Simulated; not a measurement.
**Bi: 6 runs along one coordinate**

System: Bi (P6/mmm, 3 atoms in the cell).
Method: DFT, LDA (PW92), plane waves (420 eV) with PAW, scalar-relativistic, no spin polarisation.

The 6 runs differ only in the geometry, by an even scaling of the cell at fixed fractional positions.

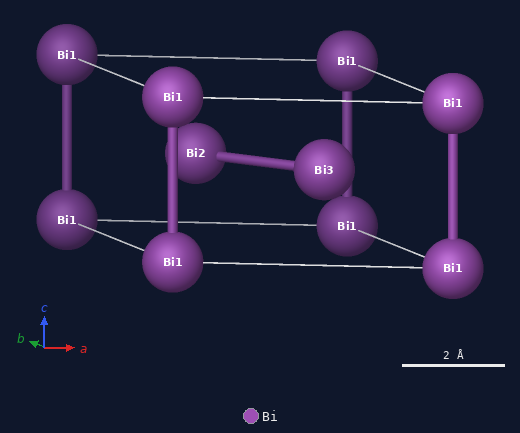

Figure 1. The structure of run 4 (ball-and-stick view of the cell of the calculation, seen slightly off an axis; atoms are numbered from 1 in the order of the input).

## Input of run 4
```yaml
crystal:
  lattice:
    - [5.5829864379, 0.0, 0.0]
    - [-2.791493219, 4.8350080842, 0.0]
    - [0.0, 0.0, 3.297314207]
  atoms:
    - { symbol: Bi, position: [0.0, 1.0, 0.0] }
    - { symbol: Bi, position: [0.3333333333, 0.6666666667, 0.5] }
    - { symbol: Bi, position: [0.6666666667, 0.3333333333, 0.5] }
hamiltonian:
  xc: lda
  pseudopotentials:
    kind: paw
    paw:
      Bi: "pseudopotentials/Bi.paw"
basis:
  ecutwfc: 420
  fft_grid_basis: typed
kpoints:
  mp_grid: { grid: [8, 8, 11], shift: [0, 0, 0] }
magnetization:
  spin_polarized: false
scf:
  occupations: { method: fermi_dirac, width: 0.1 }
  lower_state_search: "off"
output:
  stress: true
  write_density: true
  write_potential: true
  elf: true
  volumetric_format: npy
```

Command:
```bash
dft run input.yaml --threads 2 --pin off --max-ram 5120MiB --backend cpu --events-out ev --progress --plain --runs-dir out
```

Lattice vectors (Å) and fractional positions of run 4:
```
   5.582986    0.000000    0.000000
  -2.791493    4.835008    0.000000
   0.000000    0.000000    3.297314
Bi  0.000000  1.000000  0.000000
Bi  0.333333  0.666667  0.500000
Bi  0.666667  0.333333  0.500000
```

Run 2 differs from it as follows:
```diff
-    - [5.5829864379, 0.0, 0.0]
-    - [-2.791493219, 4.8350080842, 0.0]
-    - [0.0, 0.0, 3.297314207]
+    - [5.4299502265, 0.0, 0.0]
+    - [-2.7149751133, 4.7024748374, 0.0]
+    - [0.0, 0.0, 3.2069309543]
```

## Results, with one run withheld

```csv
run,volume per atom (Å³),"free energy per atom, from the lowest run given (meV)",pressure (GPa)
1,26.109,102.17,10.56
2,27.295,?,?
3,28.482,8.89,2.64
4,29.669,0.00,−0.14
5,30.856,9.48,−2.34
6,32.043,33.54,−4.09
```

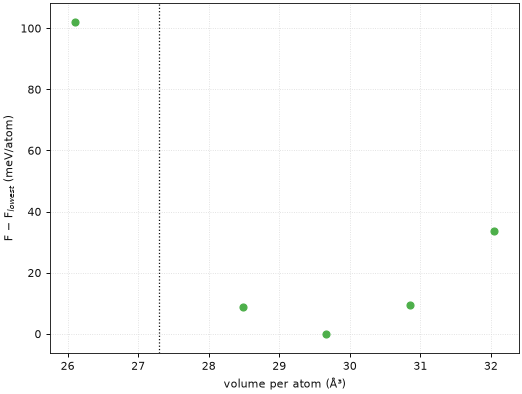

Figure 2. Free energy per atom of the runs given; the dotted line marks run 2.

Estimate the energy of run 2 from the others.

A cubic polynomial in V^(−2/3) (the Birch–Murnaghan form), fitted to the 5 runs given, misses them by under 0.01 meV per atom. With x = V^(−2/3) − 0.10519 Å⁻², it reads F = 0.54802 + 1655.8 x + 1.1957e+06 x² + 4.313e+06 x³ (meV per atom). At run 2 it gives 40.94 meV per atom, and the run itself gives 40.93. The slope of the fit gives a pressure −dF/dV of 6.15 GPa there, and the run prints 6.14 GPa. The fit has its minimum at 29.604 Å³ per atom, where V d²F/dV² gives 62.3 GPa. Cell shape and fractional positions are held, so this is the stiffness under even scaling; the relaxed bulk modulus wasn't computed.

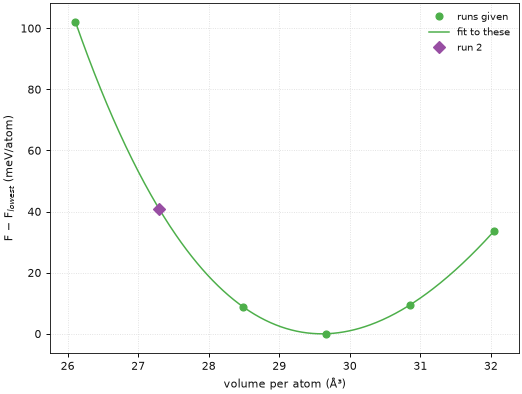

Figure 3. The fit and the withheld run.

## Output, shortened to warnings, some set-up lines, iterations and results (run 2)
```
Warning: [file] the record states the generating functional pbe (its physics header spells it `PBE`), which answers neither for hamiltonian.xc's functional nor for the lda family's — results may be inconsistent (PPs are generated against a specific XC)
Basis set: ecut = 420 eV, 1601 PW (Γ)
Symmetry: 24 space group operations
k-points: 60 of 704
Initial density: superposition of atomic densities (neutral atoms: chi_scale 0, normalization atom), corrected by the library's trained network
[...]
SCF iter   1: F=—  HF=-36257.153920 eV  |F-HF|=—  |Δ(HF+E_count)|=         —  Δρ=3.77e-3  dr2=9.25e-3  ethr=1.77e-3  ⟨swp⟩=6.0  Hψ=7362  notcnv=0
SCF iter   2: F=—  HF=-36257.152376 eV  |F-HF|=—  |Δ(HF+E_count)|=   1.54e-3  Δρ=2.09e-3  dr2=3.26e-3  ethr=2.05e-5  ⟨swp⟩=1.6  Hψ=2315  notcnv=0
SCF iter   3: F=—  HF=-36257.151635 eV  |F-HF|=—  |Δ(HF+E_count)|=   7.42e-4  Δρ=3.08e-4  dr2=1.36e-4  ethr=7.25e-6  ⟨swp⟩=2.4  Hψ=2561  notcnv=0
SCF iter   4: F=—  HF=-36257.151603 eV  |F-HF|=—  |Δ(HF+E_count)|=   3.16e-5  Δρ=5.45e-5  dr2=3.60e-6  ethr=3.02e-7  ⟨swp⟩=2.1  Hψ=2126  notcnv=0
SCF iter   5: F=—  HF=-36257.151617 eV  |F-HF|=—  |Δ(HF+E_count)|=   1.44e-5  Δρ=1.68e-5  dr2=3.07e-7  ethr=7.99e-9  ⟨swp⟩=2.3  Hψ=2155  notcnv=0
SCF iter   6: F=-36257.151617 eV  HF=-36257.151617 eV  |F-HF|=1.87e-8  |Δ(HF+E_count)|=   4.59e-8  Δρ=5.03e-6  dr2=3.05e-8  ethr=2.22e-10  ⟨swp⟩=10.7  Hψ=12867  notcnv=0
SCF 1 converged in 6 iterations: F = -36257.151617 eV  dr2 = 3.05e-8
SCF converged after 6 iterations
Free energy (F): -36257.151617 eV
Harris-Foulkes:  -36257.151617 eV  (|F-HF|=1.87e-8)
Internal energy: -36257.093693 eV  (E = F + TS)
E sigma→0 (E₀):  -36257.122655 eV
Entropy (-TS):   -0.057924 eV (-19.308 meV/atom)
Fermi energy:    13.650136 eV
--- Per-component energies (eV) ---
  E_band       = -164.990928
  E_kinetic    = 916.431252
  E_local      = -3925.274203  (includes V_loc(G=0)·N_el)
  E_nonlocal   = 1691.301789
  E_hartree    = 1229.228096
  E_xc         = -455.877632
  E_vxc        = -439.557378  (∫ρ·V_xc dr)
  E_paw        = -31058.073913  (= ΣΔE_a)
  E_vpaw       = -866.351124  (= ΣTr[D̂ρ^β])
  E_aug_tail   = -0.001573  (compensation charges beyond the density's cutoff)
  E_ewald      = -4654.812855
  E_core_change = -0.014654  (= ΣΔE_core)
  E_smearing   = -0.057924  (= −TS)
  E_closure    = 0.000000  (closes the sum)
  Σ components = -36257.151617   (vs F -36257.151617, Δ=0.00e0)
--- Stress (GPa, compression-positive) ---
        5.889569       0.000000       0.000000
        0.000000       5.889569       0.000000
        0.000000       0.000000       6.652539
  P = ⅓ Tr σ = 6.1439 GPa (61.439 kbar)
```

Warnings of the run: the PAW datasets were made with another functional. Spin–orbit coupling is left out, which matters for Bi.

Time and hardware: 6 timed runs behind this (inputs of 3 atoms) took 3.2 to 4 s of wall time each (median 3.5 s), on 2 threads of Intel Xeon Platinum 8488C (Sapphire Rapids). The hosts were shared, so the times are rough. The program was a development build.
